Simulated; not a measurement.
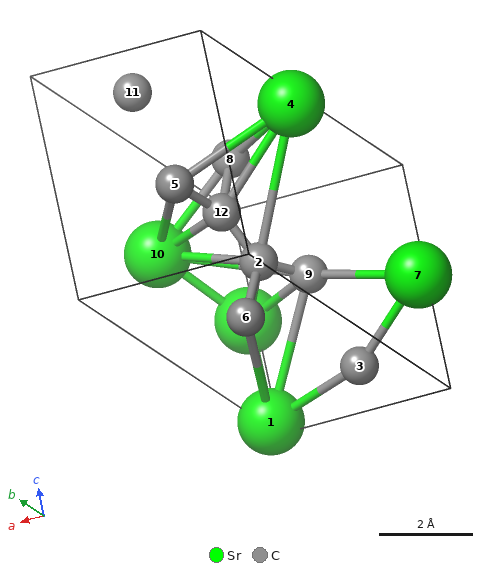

This is the input geometry for a relaxation of a crystal of SrC$_{2}$ (built on the PbI2-166 type type). The picture is a ball-and-stick view of the cell of the calculation, reduced to other axes, seen from a free direction. Lengths and directions refer to the drawn axes.

Case: shaken.

These are results of an electronic-structure code, DFT, PBEsol, plane waves, PAW, not measurements.

Input file:
```yaml
crystal:
  lattice:
    - [2.7262107947, 1.5390264842, 9.9322349533]
    - [-2.7723741021, 1.5154202469, 9.9486420334]
    - [-0.0217626274, -1.593549956, 4.9807270646]
  atoms:
    - { symbol: Sr, position: [0.0204881615, 0.0544576947, -0.1340392761] }
    - { symbol: C, position: [0.4289383, 0.4082187736, 0.8044324951] }
    - { symbol: C, position: [0.169142825, 0.0378924011, 0.1433354462] }
    - { symbol: Sr, position: [-0.0280355356, 0.5185905139, -0.0274413899] }
    - { symbol: C, position: [0.4663122005, 0.8921720503, 0.852257447] }
    - { symbol: C, position: [0.0733298741, 0.5780839902, 0.1998114384] }
    - { symbol: Sr, position: [0.486160908, 0.0384773626, -0.0552848323] }
    - { symbol: C, position: [0.8790932965, 0.4293959049, 0.8475249785] }
    - { symbol: C, position: [0.5290441427, 0.1447876073, 0.1403845184] }
    - { symbol: Sr, position: [0.4990205836, 0.5025892695, 0.0133854895] }
    - { symbol: C, position: [0.9065212701, 0.8860236592, 0.8532201915] }
    - { symbol: C, position: [0.5299171018, 0.5956453074, 0.260366492] }
kpoints:
  mp_grid: { grid: [4, 4, 8] }
hamiltonian:
  xc: pbesol
scf:
  occupations: { method: fermi_dirac, width: 0.05 }
relax:
  f_tol: 0.01
  cell: {}
  max_steps: 120
```

Predict the outcome.

The largest move relative to the cell is that of C5, 0.54 Å along [3 1 −2]. By element the largest moves are C 0.54 Å, Sr 0.33 Å. The volume changes by −0.2 %, with a 5.229 → 5.222 Å (−0.2 %), b 5.437 → 5.464 Å (+0.5 %), c 5.478 → 5.464 Å (−0.3 %), α 60.5° → 60.0°, β 74.3° → 74.8°, γ 74.7° → 74.8°. Some distances before and after: Sr4–C5 3.073 → 3.790 Å, C5–Sr7 3.349 → 2.830 Å, C5–Sr7 (another image) 2.145 → 2.628 Å, Sr1–C9 3.330 → 3.790 Å. Among the angles between lasting bonds that change: Sr1–C3–Sr4 124.2° → 146.1°, Sr1–C3–C5 97.7° → 80.0°, Sr7–C3–C11 129.4° → 114.7°. The space group (tolerance 0.01 Å) goes from P1 (No. 1) to R-3m (No. 166). The energy falls by 752 meV per atom in 7 accepted moves (9 points after the start). The largest force component goes from 13 to under 0.0001 eV/Å. The pressure goes from 22.28 to 0.00 GPa. At 2 points the geometry stayed and the basis and grid were re-selected for the new cell (energy shift of less than 0.05 meV per atom at most each time). Cost: 53 s on 1 × NVIDIA H100 80GB HBM3 with 2 threads of AMD EPYC 7R13 Processor (Zen 3), on a shared host, peak memory 1.3 GiB.

Step by step:

```csv
step,"E − E(0), meV/atom","largest force component, eV/Å","pressure, GPa","volume, Å³/atom",note
0,0.00,13.0781,22.28,10.744,
1,-438.78,7.1306,3.93,11.183,
2,-651.79,2.6186,-2.17,11.149,
3,-747.75,0.3744,-1.33,10.794,
4,-752.20,0.0302,0.83,10.671,
5,-752.35,0.0084,0.08,10.717,
6,-752.36,0.0007,0.00,10.723,
7,-752.34,0.0010,0.00,10.723,"same geometry, new basis"
8,-752.34,0.0001,0.00,10.724,
9,-752.34,0.0001,0.00,10.724,"same geometry, new basis"
```

The structure at the end:

```
CELL_PARAMETERS angstrom
2.73186 1.57723 9.95518
-2.73192 1.57722 9.95520
-0.00002 -1.57726 4.97760
ATOMIC_POSITIONS crystal
Sr 0.99666 0.00719 0.99150
C 0.40868 0.41921 0.81553
C 0.08464 0.09518 0.16746
Sr 0.99666 0.50719 0.99150
C 0.40868 0.91921 0.81553
C 0.08464 0.59518 0.16746
Sr 0.49666 0.00719 0.99150
C 0.90868 0.41921 0.81553
C 0.58464 0.09518 0.16746
Sr 0.49666 0.50719 0.99150
C 0.90868 0.91921 0.81553
C 0.58464 0.59518 0.16746
```

The end point in the same view:

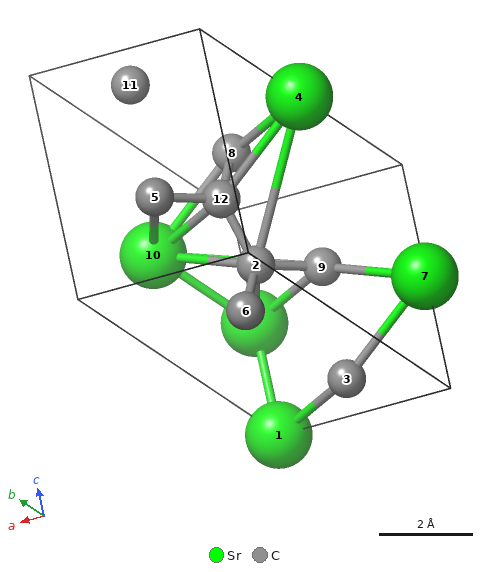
